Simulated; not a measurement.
**Run report: Hf32O64, single-point calculation (part 1 of 2)**

The run: single-point calculation of Hf32O64 (Pca2₁, 96 atoms in the cell). Method and program: DFT, PBEsol, PAW, plane waves.

The structure was built on a prototype by a generator.

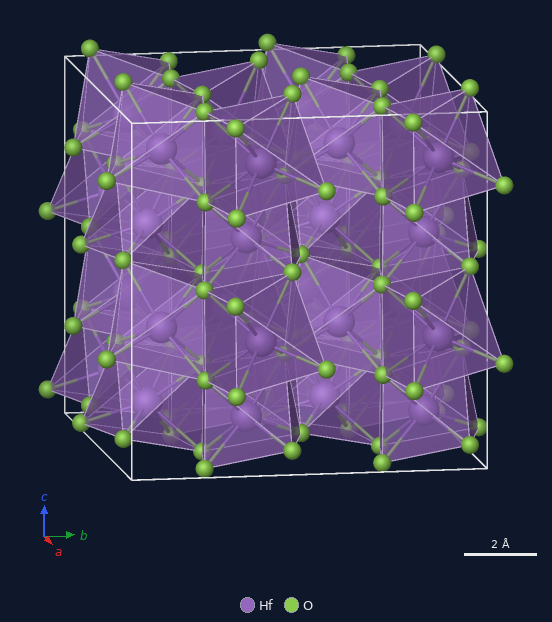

**Figure 1.** The input geometry (polyhedral view of the cell of the calculation, seen slightly off an axis; polyhedra are completed across the faces of the cell).

## Summary

```tsv
quantity	value
outcome	converged
space group (tolerance 0.01 Å)	Pca2₁ (29)
electrons treated	1216
free energy	−535206.7997 eV
Fermi energy	17.208 eV
pressure	0.08 GPa
largest force (length of the vector)	0.021 eV/Å
hardware	1 × NVIDIA GB300 Max-Q, 8 threads of Arm Neoverse-V2, 125 GiB of memory available, shared host
wall time	6.8 s (CPU time 11 s)
peak memory	2.2 GiB
```

## Remarks

Spin–orbit coupling is left out, which matters for Hf. The k-point mesh may be coarse for a cell of this size, so the results may not be converged.

## The input
```yaml
crystal:
  lattice:
    - [10.456577, 0.000000, 0.000000]
    - [0.000000, 10.034553, 0.000000]
    - [0.000000, 0.000000, 10.083143]
  atoms:
    - { symbol: Hf, position: [0.016456, 0.133778, 0.123855] }
    - { symbol: Hf, position: [0.016456, 0.133778, 0.623855] }
    - { symbol: Hf, position: [0.016456, 0.633778, 0.123855] }
    - { symbol: Hf, position: [0.016456, 0.633778, 0.623855] }
    - { symbol: Hf, position: [0.516456, 0.133778, 0.123855] }
    - { symbol: Hf, position: [0.516456, 0.133778, 0.623855] }
    - { symbol: Hf, position: [0.516456, 0.633778, 0.123855] }
    - { symbol: Hf, position: [0.516456, 0.633778, 0.623855] }
    - { symbol: Hf, position: [0.483544, 0.366222, 0.373855] }
    - { symbol: Hf, position: [0.483544, 0.366222, 0.873855] }
    - { symbol: Hf, position: [0.483544, 0.866222, 0.373855] }
    - { symbol: Hf, position: [0.483544, 0.866222, 0.873855] }
    - { symbol: Hf, position: [0.983544, 0.366222, 0.373855] }
    - { symbol: Hf, position: [0.983544, 0.366222, 0.873855] }
    - { symbol: Hf, position: [0.983544, 0.866222, 0.373855] }
    - { symbol: Hf, position: [0.983544, 0.866222, 0.873855] }
    - { symbol: Hf, position: [0.266456, 0.366222, 0.123855] }
    - { symbol: Hf, position: [0.266456, 0.366222, 0.623855] }
    - { symbol: Hf, position: [0.266456, 0.866222, 0.123855] }
    - { symbol: Hf, position: [0.266456, 0.866222, 0.623855] }
    - { symbol: Hf, position: [0.766456, 0.366222, 0.123855] }
    - { symbol: Hf, position: [0.766456, 0.366222, 0.623855] }
    - { symbol: Hf, position: [0.766456, 0.866222, 0.123855] }
    - { symbol: Hf, position: [0.766456, 0.866222, 0.623855] }
    - { symbol: Hf, position: [0.233544, 0.133778, 0.373855] }
    - { symbol: Hf, position: [0.233544, 0.133778, 0.873855] }
    - { symbol: Hf, position: [0.233544, 0.633778, 0.373855] }
    - { symbol: Hf, position: [0.233544, 0.633778, 0.873855] }
    - { symbol: Hf, position: [0.733544, 0.133778, 0.373855] }
    - { symbol: Hf, position: [0.733544, 0.133778, 0.873855] }
    - { symbol: Hf, position: [0.733544, 0.633778, 0.373855] }
    - { symbol: Hf, position: [0.733544, 0.633778, 0.873855] }
    - { symbol: O, position: [0.183989, 0.035841, 0.055033] }
    - { symbol: O, position: [0.183989, 0.035841, 0.555033] }
    - { symbol: O, position: [0.183989, 0.535841, 0.055033] }
    - { symbol: O, position: [0.183989, 0.535841, 0.555033] }
    - { symbol: O, position: [0.683989, 0.035841, 0.055033] }
    - { symbol: O, position: [0.683989, 0.035841, 0.555033] }
    - { symbol: O, position: [0.683989, 0.535841, 0.055033] }
    - { symbol: O, position: [0.683989, 0.535841, 0.555033] }
    - { symbol: O, position: [0.316011, 0.464159, 0.305033] }
    - { symbol: O, position: [0.316011, 0.464159, 0.805033] }
    - { symbol: O, position: [0.316011, 0.964159, 0.305033] }
    - { symbol: O, position: [0.316011, 0.964159, 0.805033] }
    - { symbol: O, position: [0.816011, 0.464159, 0.305033] }
    - { symbol: O, position: [0.816011, 0.464159, 0.805033] }
    - { symbol: O, position: [0.816011, 0.964159, 0.305033] }
    - { symbol: O, position: [0.816011, 0.964159, 0.805033] }
    - { symbol: O, position: [0.433989, 0.464159, 0.055033] }
    - { symbol: O, position: [0.433989, 0.464159, 0.555033] }
    - { symbol: O, position: [0.433989, 0.964159, 0.055033] }
    - { symbol: O, position: [0.433989, 0.964159, 0.555033] }
    - { symbol: O, position: [0.933989, 0.464159, 0.055033] }
    - { symbol: O, position: [0.933989, 0.464159, 0.555033] }
    - { symbol: O, position: [0.933989, 0.964159, 0.055033] }
    - { symbol: O, position: [0.933989, 0.964159, 0.555033] }
    - { symbol: O, position: [0.066011, 0.035841, 0.305033] }
    - { symbol: O, position: [0.066011, 0.035841, 0.805033] }
    - { symbol: O, position: [0.066011, 0.535841, 0.305033] }
    - { symbol: O, position: [0.066011, 0.535841, 0.805033] }
    - { symbol: O, position: [0.566011, 0.035841, 0.305033] }
    - { symbol: O, position: [0.566011, 0.035841, 0.805033] }
    - { symbol: O, position: [0.566011, 0.535841, 0.305033] }
    - { symbol: O, position: [0.566011, 0.535841, 0.805033] }
    - { symbol: O, position: [0.383028, 0.229850, 0.249612] }
    - { symbol: O, position: [0.383028, 0.229850, 0.749612] }
    - { symbol: O, position: [0.383028, 0.729850, 0.249612] }
    - { symbol: O, position: [0.383028, 0.729850, 0.749612] }
    - { symbol: O, position: [0.883028, 0.229850, 0.249612] }
    - { symbol: O, position: [0.883028, 0.229850, 0.749612] }
    - { symbol: O, position: [0.883028, 0.729850, 0.249612] }
    - { symbol: O, position: [0.883028, 0.729850, 0.749612] }
    - { symbol: O, position: [0.133028, 0.270150, 0.249612] }
    - { symbol: O, position: [0.133028, 0.270150, 0.749612] }
    - { symbol: O, position: [0.133028, 0.770150, 0.249612] }
    - { symbol: O, position: [0.133028, 0.770150, 0.749612] }
    - { symbol: O, position: [0.633028, 0.270150, 0.249612] }
    - { symbol: O, position: [0.633028, 0.270150, 0.749612] }
    - { symbol: O, position: [0.633028, 0.770150, 0.249612] }
    - { symbol: O, position: [0.633028, 0.770150, 0.749612] }
    - { symbol: O, position: [0.116972, 0.270150, 0.499612] }
    - { symbol: O, position: [0.116972, 0.270150, 0.999612] }
    - { symbol: O, position: [0.116972, 0.770150, 0.499612] }
    - { symbol: O, position: [0.116972, 0.770150, 0.999612] }
    - { symbol: O, position: [0.616972, 0.270150, 0.499612] }
    - { symbol: O, position: [0.616972, 0.270150, 0.999612] }
    - { symbol: O, position: [0.616972, 0.770150, 0.499612] }
    - { symbol: O, position: [0.616972, 0.770150, 0.999612] }
    - { symbol: O, position: [0.366972, 0.229850, 0.499612] }
    - { symbol: O, position: [0.366972, 0.229850, 0.999612] }
    - { symbol: O, position: [0.366972, 0.729850, 0.499612] }
    - { symbol: O, position: [0.366972, 0.729850, 0.999612] }
    - { symbol: O, position: [0.866972, 0.229850, 0.499612] }
    - { symbol: O, position: [0.866972, 0.229850, 0.999612] }
    - { symbol: O, position: [0.866972, 0.729850, 0.499612] }
    - { symbol: O, position: [0.866972, 0.729850, 0.999612] }
kpoints:
  mp_grid: { grid: [1, 1, 1] }
hamiltonian:
  xc: pbesol
scf:
  occupations: { method: fermi_dirac, width: 0.01 }
output:
  forces: true
  eigenvalues: true
  stress: true
  populations: true
  eigenstates: { kpoints: [[0, 0, 0]], e_range: [-6.0, 6.0], localisation: true }
```

Launch command:
```bash
dft run in.yaml --threads 8 --pin off --max-ram 118750MiB --runs-dir r --events-out ev --progress --plain --backend cuda --devices 0,
```

## Log
```
Pseudopotentials: kind: paw
Functional definition: PBEsol
  exchange = pbesol_x
  correlation = pbesol_c
Crystal: 96 atoms, lattice volume = 1057.995 Å³
Basis set: ecut = 420 eV, 20751 PW (Γ), exchange–correlation on 144×144×144 points (8 copies of the dense FFT grid, shifted against one another)
Bands: 730, of which v1, the nominal top of the filled ones, is band 608 counted from 1 (607 counted from 0)
Symmetry: 32 space group operations
Space group: Pca21 (ITA 29), of the structure as read, at distance tolerance 1.0e-4 Å
k-points: 1
Non-local potential: Hf, projectors of the file, l = 0: 3, l = 1: 2, l = 2: 2, l = 3: 3
Non-local potential: O, projectors of the file, l = 0: 2, l = 1: 2, l = 2: 1
PAW form: soft (Blöchl's): semilocal exchange-correlation on the pseudo side does not see the compensation charge
PAW frozen core: Hf, regenerated for the run's functional, and the local potential with it (the file was generated under x = pbe(κ = 0.804, μ = 0.2195149727645171), c = pbe(β = 0.06672455060314922))
PAW frozen core: O, regenerated for the run's functional, and the local potential with it (the file was generated under x = pbe(κ = 0.804, μ = 0.2195149727645171), c = pbe(β = 0.06672455060314922))
PAW one-centre angular grid: Hf, 590 points (default); XC on 64 Gauss nodes
PAW one-centre angular grid: O, 110 points (default); XC on 64 Gauss nodes
Initial density: superposition of atomic densities (neutral atoms: chi_scale 0, normalization atom), corrected by the library's trained network
Initial wavefunctions: pseudopotential atomic-orbital guess
Functional: x = pbesol(κ = 0.804, μ = 0.12345679012345678), c = pbesol(β = 0.046)
SCF iter   1: F=—  HF=-535207.485686 eV  |F-HF|=—  |Δ(HF+E_count)|=         —  Δρ=1.80e-2  dr2=2.73e0  ethr=1.77e-3  ⟨swp⟩=6.0  Hψ=2266  notcnv=0  defer=67
preconditioner: auto → Resta (q_TF=auto, 2.792 Å⁻¹)  ε∞=5.6  [insulator: Δε(μ)=4.264 eV  Ē_g=17.978 eV  σ=0.010 eV  W_gap=1.00  n_scr=400 (ndim 8)  ℏωp=38.7 eV  f_vac=0.038  D(μ)=0.00/eV (n_scr^D=0)  ε∞_Penn≈5.6]
SCF iter   2: F=—  HF=-535206.788053 eV  |F-HF|=—  |Δ(HF+E_count)|=   6.98e-1  Δρ=2.81e-3  dr2=3.58e-2  ethr=2.25e-4  ⟨swp⟩=2.0  Hψ=1317  notcnv=0  defer=111
SCF iter   3: F=—  HF=-535206.796410 eV  |F-HF|=—  |Δ(HF+E_count)|=   8.36e-3  Δρ=1.50e-3  dr2=1.35e-2  ethr=2.95e-6  ⟨swp⟩=2.0  Hψ=1237  notcnv=0  defer=111
SCF iter   4: F=—  HF=-535206.804885 eV  |F-HF|=—  |Δ(HF+E_count)|=   8.47e-3  Δρ=7.27e-4  dr2=4.18e-3  ethr=1.11e-6  ⟨swp⟩=2.0  Hψ=1237  notcnv=0  defer=111
SCF iter   5: F=—  HF=-535206.806275 eV  |F-HF|=—  |Δ(HF+E_count)|=   1.39e-3  Δρ=1.86e-4  dr2=4.01e-4  ethr=3.43e-7  ⟨swp⟩=2.0  Hψ=1135  notcnv=0  defer=111
SCF iter   6: F=—  HF=-535206.792240 eV  |F-HF|=—  |Δ(HF+E_count)|=   1.40e-2  Δρ=4.38e-5  dr2=2.65e-5  ethr=3.30e-8  ⟨swp⟩=2.0  Hψ=1227  notcnv=0  defer=111
SCF iter   7: F=—  HF=-535206.799733 eV  |F-HF|=—  |Δ(HF+E_count)|=   7.49e-3  Δρ=3.21e-5  dr2=8.18e-6  ethr=2.18e-9  ⟨swp⟩=2.0  Hψ=1217  notcnv=0  defer=111
SCF iter   8: F=—  HF=-535206.799732 eV  |F-HF|=—  |Δ(HF+E_count)|=   1.12e-6  Δρ=5.08e-6  dr2=2.68e-7  ethr=6.72e-10  ⟨swp⟩=2.0  Hψ=1226  notcnv=0  defer=111
SCF iter   9: F=-535206.799732 eV  HF=-535206.799732 eV  |F-HF|=1.94e-8  |Δ(HF+E_count)|=   1.95e-7  Δρ=1.62e-6  dr2=3.08e-8  ethr=8.22e-12  ⟨swp⟩=14.0  Hψ=3532  notcnv=0
SCF 1 converged in 9 iterations: F = -535206.799732 eV  dr2 = 3.08e-8
  greatest PAW one-centre occupation: 0.999 electrons in one spin orbital (limit 2), on the Hf atom at site 23 (counted from 0), in its partial waves of l = 3
```

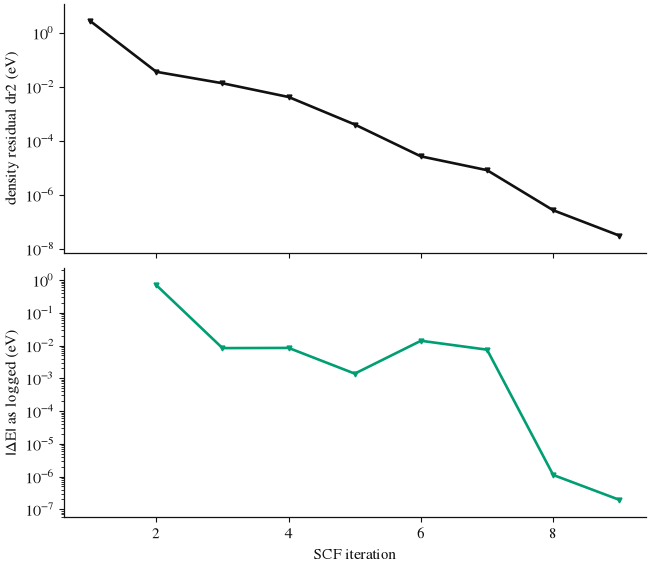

**Figure 2.** Convergence of the self-consistent field: density residual dr2 and size of the energy change against the SCF iteration. The residual falls at every step.

```
NSCF: frozen V_eff on 1 k-points
SCF converged after 9 iterations
Free energy (F): -535206.799732 eV
Harris-Foulkes:  -535206.799732 eV  (|F-HF|=1.94e-8)
Internal energy: -535206.799732 eV  (E = F + TS)
E sigma→0 (E₀):  -535206.799732 eV
Fermi energy:    17.208413 eV
--- Per-component energies (eV) ---
  E_band       = 1117.731954
  E_kinetic    = 24702.796532
  E_local      = -187493.383778  (includes V_loc(G=0)·N_el)
  E_nonlocal   = -36495.800616
  E_hartree    = 85855.569614
  E_xc         = -14195.451349
  E_vxc        = -14506.125321  (∫ρ·V_xc dr)
  E_paw        = -227576.251664  (= ΣΔE_a)
  E_vpaw       = 43198.919292  (= ΣTr[D̂ρ^β])
  E_aug_tail   = 0.157707  (compensation charges beyond the density's cutoff)
  E_ewald      = -180046.729535
  E_core_change = 42.293357  (= ΣΔE_core)
  E_smearing   = -0.000000  (= −TS)
  E_closure    = -0.000000  (closes the sum)
  Σ components = -535206.799732   (vs F -535206.799732, Δ=0.00e0)
```
